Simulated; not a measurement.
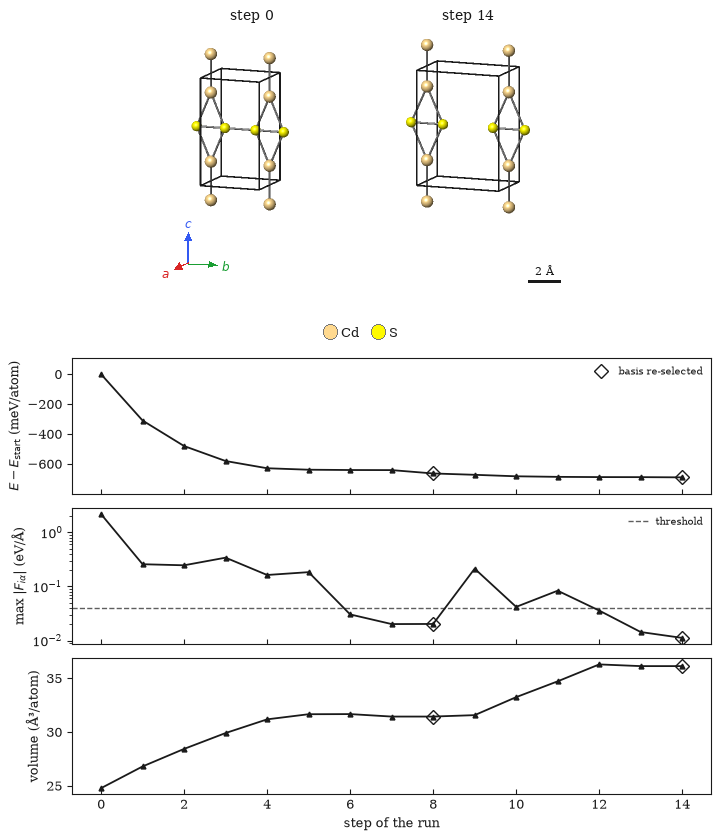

First and last geometry of a relaxation of solid CdS (a generated structure, set up in Pmmm) (coarse preliminary run), with the history of the run. A ball-and-stick model of the cell of the calculation, seen slightly off an axis.

Theory: DFT PBE, scalar-relativistic, plane waves, PAW. Set-up: plane-wave cutoff 420 eV; k-point mesh 6 × 4 × 4; occupations gaussian; smearing width 0.1 eV; no spin polarisation; cell and atoms relaxed; force threshold 0.04 eV/Å; at most 70 steps.

Question: Read the history and describe the run.

Answer: It converged. The largest moves relative to the cell, 0.25 Å, are those of S atoms. Largest moves by element: S 0.25 Å, Cd 0.01 Å. Cell: a 3.605 → 3.529 Å (−2.1 %), b 3.980 → 5.544 Å (+39.3 %), c 6.909 → 7.389 Å (+7.0 %). Volume +45.8 %. Near-neighbour distances that change, for instance: S–S 2.068 → 3.388 Å, S–S 1.913 → 2.155 Å, Cd–Cd 2.471 → 2.658 Å, Cd–S 2.416 → 2.599 Å. Near contacts open: S–S (2.07 → 3.39 Å). Bond angles that change, for instance: Cd–S–Cd 133.4° → 131.0°. The space group stays Pmmm (No. 47). After 12 accepted moves (14 points after the start) the energy has fallen by 690 meV per atom. The largest force component goes from 2.2 to 0.011 eV/Å. The pressure goes from 20.20 to 0.09 GPa. The SCF was repeated twice at an unchanged geometry on a basis and grid sized afresh for the cell, which shifted the energy by 22.4 meV per atom at most.

```tsv
step	E − E(0), meV/atom	largest force component, eV/Å	pressure, GPa	volume, Å³/atom	note
0	0.00	2.1829	20.20	24.784	
1	-309.45	0.2584	11.21	26.803	
2	-480.17	0.2469	6.35	28.435	
3	-580.26	0.3418	3.19	29.911	
4	-628.59	0.1633	1.49	31.184	
5	-638.39	0.1843	0.23	31.661	
6	-640.40	0.0304	-0.03	31.673	
7	-640.98	0.0201	-0.03	31.443	
8	-663.43	0.0202	1.13	31.443	same geometry, new basis
9	-672.41	0.2138	1.00	31.575	
10	-682.38	0.0419	0.20	33.249	
11	-686.18	0.0836	0.01	34.722	
12	-687.70	0.0359	0.15	36.295	
13	-688.05	0.0144	0.03	36.137	
14	-689.50	0.0112	0.09	36.137	same geometry, new basis
```

Limits of the set-up: the k-point mesh may be coarse for a cell with partly filled bands; without a dispersion correction the spacing of layers or molecules that only dispersion holds together is unreliable.

Cost: a run of the PBE cell relaxation behind this (4 atoms in its input) took 5.4 min on one thread of Intel Xeon at 2.5 GHz (Skylake/Cascade Lake), with a peak memory of 0.47 GiB. The command was `dft run input.yaml --threads 1 --pin off --max-ram 2560MiB --backend cpu --events-out ev --progress --plain --runs-dir out`. The host was shared, so the time is rough. The program was a development build.
